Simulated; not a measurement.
Run report: NbN, single-point calculation (part 1 of 2)

System: NbN (slab, 6 atoms in the cell).
Method: DFT, LDA, all-electron LAPW, scalar-relativistic, no spin polarisation.

Figures and captions count atoms from 1; the log counts them from 0 in places.

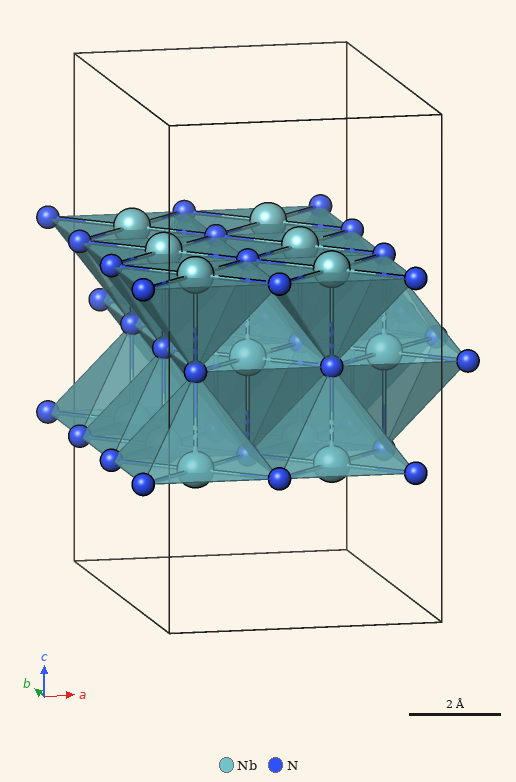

Fig. 1: The input geometry (polyhedral view of the 2 × 3 repeat of the cell, with the vacuum cut short, seen slightly off an axis; polyhedra are completed across the faces of the cell). An atom can appear more than once, as a periodic image.

**Results in brief**

```tsv
quantity	value
outcome	converged
electrons in bands	114
free energy	−315953.5844 eV
Fermi energy	4.787 eV
electronic character	metal
largest force (length of the vector)	1.793 eV/Å
hardware	2 threads of Arm Neoverse V2, 24 GiB of memory available, shared host
wall time	99 s (CPU time 3.3 min)
peak memory	0.81 GiB
```

**The input**
```yaml
crystal:
  lattice:
    - [3.0798703058, 0.0, 0.0]
    - [0.0, 3.0798703058, 0.0]
    - [0.0, 0.0, 20.3556]
  atoms:
    - { symbol: Nb, position: [0.25, 0.25, 0.3930123809] }
    - { symbol: "N", position: [0.75, 0.75, 0.3930123809] }
    - { symbol: Nb, position: [0.75, 0.75, 0.5] }
    - { symbol: "N", position: [0.25, 0.25, 0.5] }
    - { symbol: Nb, position: [0.25, 0.25, 0.6069876191] }
    - { symbol: "N", position: [0.75, 0.75, 0.6069876191] }
kpoints:
  mp_grid: { grid: [11, 11, 1] }
scf:
  occupations: { method: fermi_dirac, width: 0.05 }
hamiltonian:
  xc: lda
  pseudopotentials: { kind: all_electron, lapw: { basis_error: 0.001 } }
output:
  forces: true
  stress: true
  eigenvalues: true
  populations: true
  dos: { projected: true, de: 0.2, e_range: [-14, 8] }
efield:
  axis: 3
  amplitude: 0
  dipole_correction: true
```

Run as:
```bash
dft run input.yaml --threads 2 --pin off --max-ram 4096MiB --backend cpu --events-out ev --progress --plain --runs-dir out
```

**Log**
```
Nb: projections on atomic orbitals take those of the free atom 1s2 2s2 2p6 3s2 3p6 3d10 4s2 4p6 4d4 5s1, of charge +0.00 (hamiltonian.pseudopotentials.projection_atoms)
N: projections on atomic orbitals take those of the free atom 1s2 2s2 2p3, of charge +0.00 (hamiltonian.pseudopotentials.projection_atoms)
LAPW: plane waves up to 9.153 Å⁻¹, error target 1.0e-3 eV per atom; small_component_spin mean_spin; N in spheres of 0.990 Å, 7 of its electrons in bands, Dirac shells []; Nb in spheres of 1.188 Å, 31 of its electrons in bands, Dirac shells [] (how accurate: hamiltonian.pseudopotentials.lapw.basis_error, Limitations)
Engine: dft, aarch64-unknown-linux-gnu
Pseudopotentials: kind: all_electron
Pseudopotential: Nb, LAPW, valence charge 31, lapw/all_electron/scalar/gaussian/Nb, Koelling and Harmon's equation, gaussian nucleus
Pseudopotential: N, LAPW, valence charge 7, lapw/all_electron/scalar/gaussian/N, Koelling and Harmon's equation, gaussian nucleus
Functional definition: SPW92
  exchange = slater_x
  correlation = pw_c
Crystal: 6 atoms, lattice volume = 193.085 Å³
Basis set: ecut = 319.1560130623129 eV, 2535 PW (Γ), exchange–correlation at level 2
Bands: 69, of which v1, the nominal top of the filled ones, is band 57 counted from 1 (56 counted from 0)
Symmetry: 8 space group operations
k-points: 21 of 121
Non-local potential: Nb, projectors of the file, none
Non-local potential: N, projectors of the file, none
Initial density: superposition of atomic densities (neutral atoms: chi_scale 0, normalization atom)
Initial wavefunctions: plane waves of lowest kinetic energy (no species holds an atomic orbital)
Functional: x = slater, c = lda
iter 1 solved again at ethr=3.08e-2 eV; its pass at ethr=1.00e-1 eV (dr2=3.51e1 eV) is discarded
SCF iter   1: F=—  HF=-315965.473038 eV  |F-HF|=—  |Δ(HF+E_count)|=         —  Δρ=9.95e-2  dr2=3.51e1  ethr=3.08e-2  p=0.000 e·Å  D=4.70e-14 V/Å  ΔV_dip=-0.00 eV  dr2_dipole=1.40e-13  V_vac-E_F(+/−)=5.72/5.72 eV  ⟨swp⟩=2.0  Hψ=9062  notcnv=0
efield: sawtooth ramp at fractional position 0.9500 (placed from the atoms, in the widest stretch of the axis that holds none; the zero of the levels goes with the place), width 0.1000; the density the first Hamiltonian is built on has a dipole p = 0.000 e·Å; the dipole correction subtracts the counter field D = 1.21e-13 V/Å, which shifts the + side's vacuum level by -0.00 eV against the − side's; the planar-averaged density in the ramp window peaks in size at 2.9e-6 e/Å³
preconditioner: auto → LDOS  [metal: Δε(μ)=0.021 eV  Ē_g=11.660 eV  σ=0.050 eV  W_gap=0.11  n_scr=52 (ndim 8)  ℏωp=14.6 eV  f_vac=0.614  D(μ)=3.03/eV (n_scr^D=10)  β→1.0]
SCF iter   2: F=—  HF=-315959.884808 eV  |F-HF|=—  |Δ(HF+E_count)|=    5.59e0  Δρ=7.36e-2  dr2=1.83e1  ethr=3.08e-2  p=0.000 e·Å  D=6.50e-7 V/Å  ΔV_dip=-0.00 eV  dr2_dipole=1.62e-9  V_vac-E_F(+/−)=2.21/2.21 eV  ⟨swp⟩=3.0  Hψ=4358  notcnv=0
iter 3 solved again at ethr=5.98e-4 eV; its pass at ethr=1.61e-2 eV (dr2=6.81e-1 eV) is discarded
SCF iter   3: F=—  HF=-315953.794845 eV  |F-HF|=—  |Δ(HF+E_count)|=    6.09e0  Δρ=1.49e-2  dr2=6.84e-1  ethr=5.98e-4  p=-0.000 e·Å  D=-8.30e-8 V/Å  ΔV_dip=0.00 eV  dr2_dipole=1.17e-10  V_vac-E_F(+/−)=3.98/3.98 eV  ⟨swp⟩=2.0  Hψ=7351  notcnv=0
SCF iter   4: F=—  HF=-315953.596968 eV  |F-HF|=—  |Δ(HF+E_count)|=         —  Δρ=4.39e-3  dr2=4.65e-2  ethr=5.98e-4  p=-0.000 e·Å  D=-2.82e-6 V/Å  ΔV_dip=0.00 eV  dr2_dipole=4.00e-10  V_vac-E_F(+/−)=3.78/3.78 eV  ⟨swp⟩=2.1  Hψ=4644  notcnv=0
the basis was enlarged: its passes take 542.7 KiB over the memory plan, 2 of 2 planned eigensolver slots
SCF iter   5: F=—  HF=-315953.585747 eV  |F-HF|=—  |Δ(HF+E_count)|=   1.12e-2  Δρ=1.44e-3  dr2=5.30e-3  ethr=4.07e-5  p=-0.000 e·Å  D=-1.89e-6 V/Å  ΔV_dip=0.00 eV  dr2_dipole=1.27e-10  V_vac-E_F(+/−)=3.73/3.73 eV  ⟨swp⟩=3.0  Hψ=4672  notcnv=0
SCF iter   6: F=—  HF=-315953.584434 eV  |F-HF|=—  |Δ(HF+E_count)|=   1.31e-3  Δρ=2.55e-4  dr2=2.86e-4  ethr=4.65e-6  p=-0.000 e·Å  D=-8.54e-7 V/Å  ΔV_dip=0.00 eV  dr2_dipole=3.16e-11  V_vac-E_F(+/−)=3.75/3.75 eV  ⟨swp⟩=2.5  Hψ=4431  notcnv=0
SCF iter   7: F=—  HF=-315953.584426 eV  |F-HF|=—  |Δ(HF+E_count)|=   8.07e-6  Δρ=1.00e-4  dr2=3.18e-5  ethr=2.51e-7  p=-0.000 e·Å  D=-4.49e-7 V/Å  ΔV_dip=0.00 eV  dr2_dipole=3.12e-13  V_vac-E_F(+/−)=3.77/3.77 eV  ⟨swp⟩=3.0  Hψ=4590  notcnv=0
SCF iter   8: F=—  HF=-315953.584417 eV  |F-HF|=—  |Δ(HF+E_count)|=   8.46e-6  Δρ=3.24e-5  dr2=2.96e-6  ethr=2.79e-8  p=-0.000 e·Å  D=-2.17e-7 V/Å  ΔV_dip=0.00 eV  dr2_dipole=3.63e-12  V_vac-E_F(+/−)=3.77/3.77 eV  ⟨swp⟩=3.0  Hψ=4450  notcnv=0
SCF iter   9: F=—  HF=-315953.584417 eV  |F-HF|=—  |Δ(HF+E_count)|=   3.34e-7  Δρ=5.48e-6  dr2=1.04e-7  ethr=2.59e-9  p=-0.000 e·Å  D=-6.75e-8 V/Å  ΔV_dip=0.00 eV  dr2_dipole=1.15e-12  V_vac-E_F(+/−)=3.77/3.77 eV  ⟨swp⟩=2.7  Hψ=4433  notcnv=0
SCF iter  10: F=-315953.584417 eV  HF=-315953.584417 eV  |F-HF|=3.43e-9  |Δ(HF+E_count)|=   4.05e-8  Δρ=1.17e-6  dr2=7.82e-9  ethr=9.15e-11  p=-0.000 e·Å  D=-2.26e-8 V/Å  ΔV_dip=0.00 eV  dr2_dipole=2.11e-12  V_vac-E_F(+/−)=3.77/3.77 eV  ⟨swp⟩=3.0  Hψ=4668  notcnv=0
SCF 1 converged in 10 iterations: F = -315953.584417 eV  dr2 = 7.82e-9
```

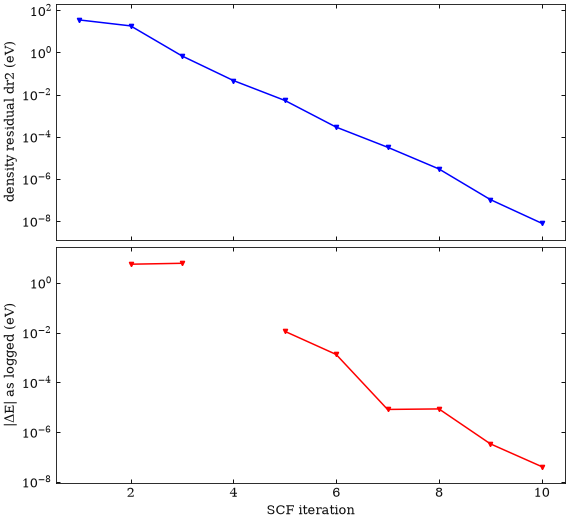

Fig. 2: Convergence of the self-consistent field: density residual dr2 and size of the energy change against the SCF iteration. The residual falls at every step.

```
SCF converged after 10 iterations
Free energy (F): -315953.584417 eV
Harris-Foulkes:  -315953.584417 eV  (|F-HF|=3.43e-9)
Internal energy: -315953.561762 eV  (E = F + TS)
E sigma→0 (E₀):  -315953.573090 eV
Entropy (-TS):   -0.022655 eV (-3.776 meV/atom)
Fermi energy:    4.786966 eV
Dipole field:    D = -0.000000 V/Å  (p = -0.000000 e·Å, saw-weighted, corrected)
Work function:   Φ+ = 3.7682 eV   Φ− = 3.7682 eV
Levels:          The Fermi level and band energies are counted from a zero that moves with the ramp; work functions are not
--- Per-component energies (eV) ---
  E_band       = -17442.498212
  E_kinetic    = 326593.111071
  E_xc         = -9917.142775
  E_efield     = 0.000000  (sawtooth field / dipole correction)
  E_electrostatic = -632629.530058  (all electrons and nuclei)
  E_smearing   = -0.022655  (= −TS)
  E_closure    = 0.000000  (closes the sum)
  E_atoms      = -315887.427850  (free atoms, spherical and without spin; not in F)
  Σ components = -315953.584417   (vs F -315953.584417, Δ=0.00e0)
  Basis errors (estimates in eV, not in F): energy 4.1e-4 per atom: plane waves 3.8e-4 (2.3e-4 summed), levels above the bands 1.7e-31, relativity 1.1e-8, radial functions 3.1e-5, core shells 7.6e-11; eigenvalues (radial functions only) 1.0e-5; not estimated: angular momenta, meshes, grids; target (lapw.basis_error) 1.0e-3; muffin-tin radii N 0.990 Å, Nb 1.188 Å
--- Forces (eV/Å), atoms counted from 1 ---
  atom   1  Nb     0.00000000     0.00000000     1.79349623
  atom   2  N     -0.00000000     0.00000000    -1.50749537
  atom   3  Nb     0.00000000     0.00000000    -0.00000625
  atom   4  N      0.00000000     0.00000000     0.00000169
  atom   5  Nb     0.00000000     0.00000000    -1.79349651
  atom   6  N      0.00000000     0.00000000     1.50750026
  max |Σ_I F_I| component: 3.81e-8 eV/Å
--- Stress (GPa, compression-positive) ---
       -6.870565       0.000000       0.000000
        0.000000      -6.870565       0.000000
        0.000000       0.000000      -1.034499
  P = ⅓ Tr σ = -4.9252 GPa (-49.252 kbar)
--- Band table (eV; the first three rows and the last of 21) ---
  k-point 0: bands = ["-430.4579", "-430.4579", "-430.3098", "-370.1964", "-369.3666", "-369.3666", "-339.0893", "-339.0893", "-339.0680", "-339.0680", "-339.0680", "-339.0680", "-338.9363", "-338.9363", "-338.9093", "-189.3481", "-189.3481", "-189.3281", "-189.3281", "-189.3281", "-189.3281", "-189.3281", "-189.3281", "-189.3132", "-189.3132", "-189.2078", "-189.1851", "-189.1777", "-189.1692", "-189.1692", "-51.2616", "-51.1996", "-51.1153", "-27.7697", "-27.4605", "-27.2863", "-27.2863", "-27.1017", "-27.1017", "-27.0780", "-27.0058", "-27.0058", "-12.2786", "-11.3439", "-10.9841", "-1.7727", "-0.7823", "0.1388", "0.5287", "0.5287", "0.7013", "1.2850", "1.2850", "1.3874", "1.9448", "1.9448", "2.4318", "3.9105", "4.1673", "4.1673", "5.0475", "5.7201", "5.8619", "6.0074", "6.0074", "6.3984", "7.2434", "7.5055", "7.5055"]
  k-point 1: bands = ["-430.4579", "-430.4579", "-430.3098", "-370.1964", "-369.3666", "-369.3666", "-339.0893", "-339.0893", "-339.0680", "-339.0680", "-339.0680", "-339.0680", "-338.9363", "-338.9363", "-338.9093", "-189.3481", "-189.3481", "-189.3281", "-189.3281", "-189.3281", "-189.3281", "-189.3281", "-189.3281", "-189.3132", "-189.3132", "-189.2078", "-189.1851", "-189.1777", "-189.1692", "-189.1692", "-51.2547", "-51.1956", "-51.1141", "-27.7602", "-27.5065", "-27.2934", "-27.2746", "-27.1934", "-27.0952", "-27.0527", "-27.0369", "-27.0041", "-12.1596", "-11.2337", "-10.8683", "-1.8363", "-0.9205", "-0.4063", "0.1513", "0.3865", "0.6727", "0.7381", "0.9116", "1.4106", "1.5983", "2.1855", "2.9928", "4.0533", "4.1060", "4.1510", "5.6237", "5.8213", "6.0224", "6.1360", "6.5176", "7.0076", "7.4832", "7.4849", "7.5537"]
```
